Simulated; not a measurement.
# Field-gradient calculation of Si (part 2 of 2)

Continued. System: Si (Cmce, 8 atoms in the cell). Method: DFT, revPBE, paw_fr, spin-orbit coupling; cutoff 420 eV, 12×12×10 k-mesh, Fermi–Dirac smearing of 0.05 eV.

Geometry of the input (Å; fractional positions):
```
3.9600  -2.3793  0.0000
3.9600  2.3793  0.0000
0.0000  0.0000  4.7361
Si 0.8246  0.1754  0.3249
Si 0.6754  0.3246  0.8249
Si 0.1754  0.8246  0.6751
Si 0.3246  0.6754  0.1751
Si 0.2183  0.2183  0.0000
Si 0.2817  0.2817  0.5000
Si 0.7817  0.7817  0.0000
Si 0.7183  0.7183  0.5000
```

Output, continued
```
  k-point 2: bands = ["-2.0841", "-2.0841", "1.7485", "1.7485", "5.9005", "5.9005", "6.5551", "6.5551", "6.6043", "6.6043", "6.6438", "6.6438", "6.6483", "6.6483", "6.7360", "6.7360", "7.3089", "7.3089", "9.5561", "9.5561", "10.1137", "10.1137", "10.1568", "10.1568", "10.2085", "10.2085", "10.2740", "10.2740", "10.9563", "10.9563", "14.1863", "14.1863", "15.1237", "15.1237", "15.4043", "15.4043", "15.5805", "15.5805", "15.6932", "15.6932", "16.0079", "16.0079", "17.5877", "17.5877", "22.2402", "22.2402", "22.4597", "22.4597"]
  k-point 257: bands = ["1.3440", "1.3440", "1.3440", "1.3440", "1.7724", "1.7724", "1.7724", "1.7724", "5.3127", "5.3127", "5.3127", "5.3127", "5.6857", "5.6857", "5.6857", "5.6857", "13.2222", "13.2222", "13.2222", "13.2222", "13.2777", "13.2777", "13.2777", "13.2777", "13.8145", "13.8145", "13.8145", "13.8145", "14.2247", "14.2247", "14.2247", "14.2247", "14.7030", "14.7030", "14.7030", "14.7030", "15.0460", "15.0460", "15.0460", "15.0460", "17.6242", "17.6242", "17.6242", "17.6242", "18.4027", "18.4027", "18.4027", "18.4027"]
--- Löwdin populations: 8 sites ---
  site symbol       q [e]
     0     Si      3.8439
     1     Si      3.8439
     2     Si      3.8439
     3     Si      3.8439
     4     Si      3.9018
     5     Si      3.9018
     6     Si      3.9018
     7     Si      3.9018
  spilling = 0.031786 (of n_electrons = 32.000000)
```

File populations.tsv
```
# site	symbol	l	j	q
# orbitals = lowdin
# n_electrons = 32.000000
# spilling = 0.031786
0	Si	0_3S	0.5	1.221236
0	Si	1_3P	0.5	0.876398
0	Si	1_3P	1.5	1.746258
1	Si	0_3S	0.5	1.221236
1	Si	1_3P	0.5	0.876398
1	Si	1_3P	1.5	1.746258
2	Si	0_3S	0.5	1.221236
2	Si	1_3P	0.5	0.876398
2	Si	1_3P	1.5	1.746258
3	Si	0_3S	0.5	1.221236
3	Si	1_3P	0.5	0.876398
3	Si	1_3P	1.5	1.746258
4	Si	0_3S	0.5	1.217706
4	Si	1_3P	0.5	0.897062
4	Si	1_3P	1.5	1.787051
5	Si	0_3S	0.5	1.217706
5	Si	1_3P	0.5	0.897062
5	Si	1_3P	1.5	1.787051
6	Si	0_3S	0.5	1.217706
6	Si	1_3P	0.5	0.897062
6	Si	1_3P	1.5	1.787051
7	Si	0_3S	0.5	1.217706
7	Si	1_3P	0.5	0.897062
7	Si	1_3P	1.5	1.787051
```

File rho_z.tsv
```
# z_ang	rho[e/angstrom^3]	m_x[e/angstrom^3]	m_y[e/angstrom^3]	m_z[e/angstrom^3]	m_norm[e/angstrom^3]
# format = dft-planar-average/11
# lattice	3.960000000	-2.379300000	0.000000000
# lattice	3.960000000	2.379300000	0.000000000
# lattice	0.000000000	0.000000000	4.736100000
# sites	8
# site	14	3.960000000	-1.544459099	1.538974987
# site	14	3.960000000	-0.834840901	3.907024987
# site	14	3.960000000	1.544459099	3.197125013
# site	14	3.960000000	0.834840901	0.829075013
# site	14	1.728863974	0.000000000	0.000000000
# site	14	2.231136026	0.000000000	2.368050000
# site	14	6.191136026	0.000000000	0.000000000
# site	14	5.688863974	0.000000000	2.368050000
0.000000	3.693555e-1	0.000000e0	0.000000e0	0.000000e0	0.000000e0
0.148003	3.695193e-1	0.000000e0	0.000000e0	0.000000e0	0.000000e0
0.296006	3.695549e-1	0.000000e0	0.000000e0	0.000000e0	0.000000e0
0.444009	3.682389e-1	0.000000e0	0.000000e0	0.000000e0	0.000000e0
0.592013	3.640663e-1	0.000000e0	0.000000e0	0.000000e0	0.000000e0
0.740016	3.565351e-1	0.000000e0	0.000000e0	0.000000e0	0.000000e0
0.888019	3.473916e-1	0.000000e0	0.000000e0	0.000000e0	0.000000e0
1.036022	3.399232e-1	0.000000e0	0.000000e0	0.000000e0	0.000000e0
1.184025	3.370520e-1	0.000000e0	0.000000e0	0.000000e0	0.000000e0
1.332028	3.399232e-1	0.000000e0	0.000000e0	0.000000e0	0.000000e0
1.480031	3.473916e-1	0.000000e0	0.000000e0	0.000000e0	0.000000e0
1.628034	3.565351e-1	0.000000e0	0.000000e0	0.000000e0	0.000000e0
1.776038	3.640663e-1	0.000000e0	0.000000e0	0.000000e0	0.000000e0
1.924041	3.682389e-1	0.000000e0	0.000000e0	0.000000e0	0.000000e0
2.072044	3.695549e-1	0.000000e0	0.000000e0	0.000000e0	0.000000e0
2.220047	3.695193e-1	0.000000e0	0.000000e0	0.000000e0	0.000000e0
2.368050	3.693555e-1	0.000000e0	0.000000e0	0.000000e0	0.000000e0
2.516053	3.695193e-1	0.000000e0	0.000000e0	0.000000e0	0.000000e0
2.664056	3.695549e-1	0.000000e0	0.000000e0	0.000000e0	0.000000e0
2.812059	3.682389e-1	0.000000e0	0.000000e0	0.000000e0	0.000000e0
2.960063	3.640663e-1	0.000000e0	0.000000e0	0.000000e0	0.000000e0
3.108066	3.565351e-1	0.000000e0	0.000000e0	0.000000e0	0.000000e0
3.256069	3.473916e-1	0.000000e0	0.000000e0	0.000000e0	0.000000e0
3.404072	3.399232e-1	0.000000e0	0.000000e0	0.000000e0	0.000000e0
3.552075	3.370520e-1	0.000000e0	0.000000e0	0.000000e0	0.000000e0
3.700078	3.399232e-1	0.000000e0	0.000000e0	0.000000e0	0.000000e0
3.848081	3.473916e-1	0.000000e0	0.000000e0	0.000000e0	0.000000e0
3.996084	3.565351e-1	0.000000e0	0.000000e0	0.000000e0	0.000000e0
4.144088	3.640663e-1	0.000000e0	0.000000e0	0.000000e0	0.000000e0
4.292091	3.682389e-1	0.000000e0	0.000000e0	0.000000e0	0.000000e0
4.440094	3.695549e-1	0.000000e0	0.000000e0	0.000000e0	0.000000e0
4.588097	3.695193e-1	0.000000e0	0.000000e0	0.000000e0	0.000000e0
```

File v_z.tsv
```
# z_ang	v_es[eV]	v_tot[eV]	b_x[eV]	b_y[eV]	b_z[eV]
# format = dft-planar-average/11
# xc	revpbe
# density_cutoff_ev	1680
# datasets	Si=:simpson_from_first_knot:soft:shift=540525
# lattice	3.960000000	-2.379300000	0.000000000
# lattice	3.960000000	2.379300000	0.000000000
# lattice	0.000000000	0.000000000	4.736100000
# sites	8
# site	14	3.960000000	-1.544459099	1.538974987
# site	14	3.960000000	-0.834840901	3.907024987
# site	14	3.960000000	1.544459099	3.197125013
# site	14	3.960000000	0.834840901	0.829075013
# site	14	1.728863974	0.000000000	0.000000000
# site	14	2.231136026	0.000000000	2.368050000
# site	14	6.191136026	0.000000000	0.000000000
# site	14	5.688863974	0.000000000	2.368050000
0.000000	1.168551e-2	-1.284078e1	0.000000e0	0.000000e0	0.000000e0
0.148003	1.355921e-1	-1.260917e1	0.000000e0	0.000000e0	0.000000e0
0.296006	6.292434e-1	-1.192138e1	0.000000e0	0.000000e0	0.000000e0
0.444009	1.563178e0	-1.075424e1	0.000000e0	0.000000e0	0.000000e0
0.592013	2.795816e0	-9.341022e0	0.000000e0	0.000000e0	0.000000e0
0.740016	3.903437e0	-8.202118e0	0.000000e0	0.000000e0	0.000000e0
0.888019	4.362235e0	-7.653675e0	0.000000e0	0.000000e0	0.000000e0
1.036022	4.383579e0	-7.552630e0	0.000000e0	0.000000e0	0.000000e0
1.184025	4.373146e0	-7.575530e0	0.000000e0	0.000000e0	0.000000e0
1.332028	4.383579e0	-7.552630e0	0.000000e0	0.000000e0	0.000000e0
1.480031	4.362235e0	-7.653675e0	0.000000e0	0.000000e0	0.000000e0
1.628034	3.903437e0	-8.202118e0	0.000000e0	0.000000e0	0.000000e0
1.776038	2.795816e0	-9.341022e0	0.000000e0	0.000000e0	0.000000e0
1.924041	1.563178e0	-1.075424e1	0.000000e0	0.000000e0	0.000000e0
2.072044	6.292434e-1	-1.192138e1	0.000000e0	0.000000e0	0.000000e0
2.220047	1.355921e-1	-1.260917e1	0.000000e0	0.000000e0	0.000000e0
2.368050	1.168551e-2	-1.284078e1	0.000000e0	0.000000e0	0.000000e0
2.516053	1.355921e-1	-1.260917e1	0.000000e0	0.000000e0	0.000000e0
2.664056	6.292434e-1	-1.192138e1	0.000000e0	0.000000e0	0.000000e0
2.812059	1.563178e0	-1.075424e1	0.000000e0	0.000000e0	0.000000e0
2.960063	2.795816e0	-9.341022e0	0.000000e0	0.000000e0	0.000000e0
3.108066	3.903437e0	-8.202118e0	0.000000e0	0.000000e0	0.000000e0
3.256069	4.362235e0	-7.653675e0	0.000000e0	0.000000e0	0.000000e0
3.404072	4.383579e0	-7.552630e0	0.000000e0	0.000000e0	0.000000e0
3.552075	4.373146e0	-7.575530e0	0.000000e0	0.000000e0	0.000000e0
3.700078	4.383579e0	-7.552630e0	0.000000e0	0.000000e0	0.000000e0
3.848081	4.362235e0	-7.653675e0	0.000000e0	0.000000e0	0.000000e0
3.996084	3.903437e0	-8.202118e0	0.000000e0	0.000000e0	0.000000e0
4.144088	2.795816e0	-9.341022e0	0.000000e0	0.000000e0	0.000000e0
4.292091	1.563178e0	-1.075424e1	0.000000e0	0.000000e0	0.000000e0
4.440094	6.292434e-1	-1.192138e1	0.000000e0	0.000000e0	0.000000e0
4.588097	1.355921e-1	-1.260917e1	0.000000e0	0.000000e0	0.000000e0
```

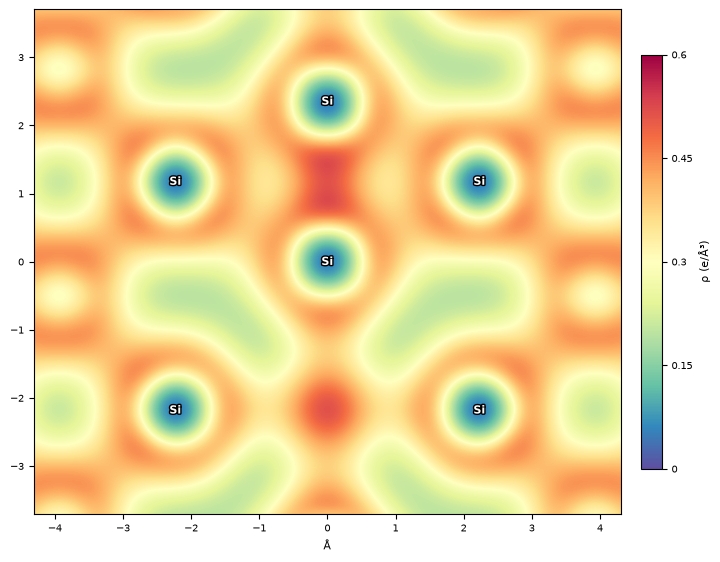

*Valence pseudo-density on the (011̄) plane of the conventional cell.*

The section cuts through Si sites. Si–Si (2.35 Å): the density is about 0.52 e/Å³ at the midpoint, a local maximum along the line. Si–Si (2.52 Å): ρ at the midpoint is about 0.39 e/Å³, a local maximum along the line. Away from the nuclei the density in this plane falls to 0.2 e/Å³ at its lowest. The plotted fields are those of the smooth pseudo-waves, so they aren't physical inside the PAW spheres.

The run behind this (8 atoms in its input) took 2.3 min on one thread of Intel Xeon 6975P-C (Granite Rapids), with a peak memory of 1.6 GiB. Command: `dft run input.yaml --threads 1 --pin off --max-ram 3072MiB --backend cpu --events-out ev --progress --plain --runs-dir out`. The host was shared, so the time is rough. The program was a development build.
